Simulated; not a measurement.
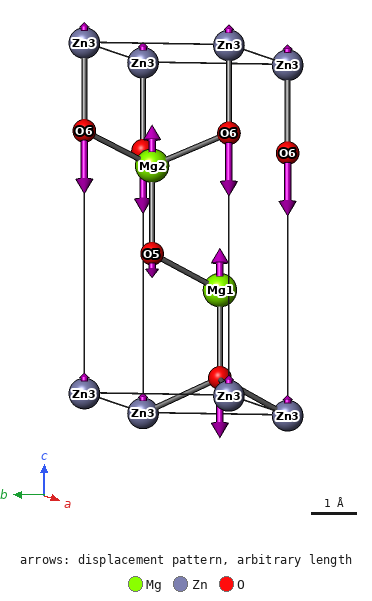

One vibrational mode of a crystal of Mg₂ZnO₃ (a generated structure) at the zone centre. Displacements are drawn as purple arrows; their common scale and sign are arbitrary. A ball-and-stick model of the cell of the calculation, seen from a free direction.

Method: DFT PBE, scalar-relativistic, plane waves, PAW.

Input file:
```yaml
crystal:
  lattice:
    - [3.2663102411, 2.9e-09, 0.0]
    - [-1.6331551231, 2.828707644, 0.0]
    - [0.0, 0.0, 7.9619436253]
  atoms:
    - { symbol: Mg, position: [0.6666666667, 0.3333333333, 0.3347800551] }
    - { symbol: Mg, position: [0.3333333333, 0.6666666667, 0.6687536518] }
    - { symbol: Zn, position: [0.0, 0.0, -0.0025109625] }
    - { symbol: O, position: [0.6666666667, 0.3333333333, 0.0844342054] }
    - { symbol: O, position: [0.3333333333, 0.6666666667, 0.4176511174] }
    - { symbol: O, position: [0.0, 0.0, 0.7468919329] }
basis:
  ecutwfc: 420
kpoints:
  mp_grid: { grid: [12, 12, 4] }
hamiltonian:
  xc: pbe
scf:
  occupations: { method: fixed }
output:
  eigenvalues: true
phonons:
  method: dfpt
  dielectric: true
  rigid_motions: translations
  eigenvectors: true
```

Command:
```bash
dft run input.yaml --threads 1 --pin off --max-ram 2560MiB --backend cpu --events-out ev --progress --plain --runs-dir out
```

Frequencies are those without the non-analytic (LO–TO) term.

**Describe the mode and give its frequency.**

This is the A₁ mode at 447 cm⁻¹, optical level 6 of 10, counted from below, infrared- and Raman-active by symmetry. The O (1a) and O (1c) and O (1b) sublattices move against the Mg (1c) and Mg (1b) and Zn sublattices, along c; it stretches the shortest Mg–O bonds (1.99 Å); the kinetic energy is shared as O 68 %, Mg 29 %, Zn 3 %. Its infrared intensity is 21 (D/Å)²/amu.

Cost: the PBE phonon run behind this took 6.4 min of wall time on one thread of Intel Xeon 6975P-C (Granite Rapids), with a peak memory of 1.7 GiB. The host was shared, and the program was a development build.
